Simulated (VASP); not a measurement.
System: rocksalt CaS, space group Fm-3m, 2 atoms in the primitive cell.

```
Ca S
1.0
     0.00000    2.85911    2.85911
     2.85911    0.00000    2.85911
     2.85911    2.85911    0.00000
Ca S
1 1
Cartesian
  0.0000 0.0000 0.0000
  2.8591 2.8591 2.8591
```

VASP 6.6.1; PBE, VASP PAW PBE potentials, release 64 (Ca_sv, S), no spin polarisation, no spin-orbit coupling, 8×8×8 k mesh, 700 eV cutoff.

What will the band structure and density of states look like? The path is Γ–X–W–K–Γ–L–U–W–L–K|U–X.

A semiconductor. The gap along this path is 2.38 eV and indirect, from the valence-band top at Γ to the conduction-band bottom at X; the smallest direct gap is 3.18 eV, at X. Three bands meet at the valence-band top at Γ: it is triply degenerate (spin aside). The direct gaps are 4.07 eV at Γ, 4.69 eV at K and 4.69 eV at U. Within the window shown, the tallest peak of the filled states lies 1.1 eV under the valence-band top, at about 4.2 states per eV and cell.

LDA, GGA and most meta-GGA functionals understate gaps.

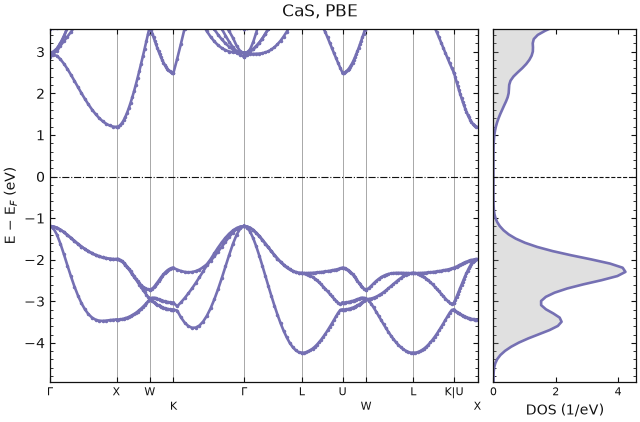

Band structure and density of states. Energies are counted from the Fermi level, put mid-gap where there is a gap. The DOS curve is built from the levels of the k mesh with Gaussians 0.55 eV wide, which also blur the band edges; ripples of that width can come from the mesh.

Timing: the PBE band structure behind this (2 atoms in its input) took 59 s (wall time) on one MPI rank of Intel Xeon 6975P-C (Granite Rapids). Command: `mpirun -np 1 vasp_std > vasp.out`. The host was shared, so the time is rough.
